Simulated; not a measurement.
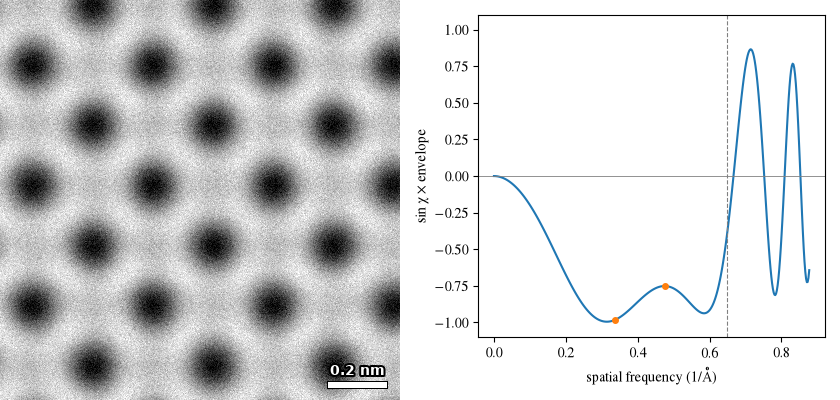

HRTEM-like image of AcClO (P4/nmm, No. 129) along [001]. Simulated in the weak-phase-object approximation with neutral-atom potentials: 80 kV, Cs = 40 µm, defocus −155 Å (negative is underfocus), defocus spread 8 Å, aperture 0.65 1/Å. Shot noise was added. Structure: coordinates from a relaxation at fixed volume with DFT PBEsol, scalar-relativistic, plane waves, PAW.

The plot gives the contrast transfer function, the aperture (dashed) and the crystal's spatial frequencies that carry visible contrast (dots).

### What point resolution do these settings give, and which lattice spacings pass?

About 1.5 Å (0.66 |Cs|^(1/4) λ^(3/4) with λ = 0.0418 Å). The spacings that carry visible contrast are {110} at 2.98 Å, {200} at 2.10 Å.

### Do the atom columns appear dark or bright, and why?

Dark. With positive Cs and underfocus sin χ is negative over the pass band, so the strongest columns (Ac + Cl) come out darker than the background.

The PBEsol fixed-volume relaxation behind this (6 atoms in its input) took 3.4 s of wall time on 8 threads of Arm Neoverse V2. The host was shared, so the time is rough. The program was a development build.
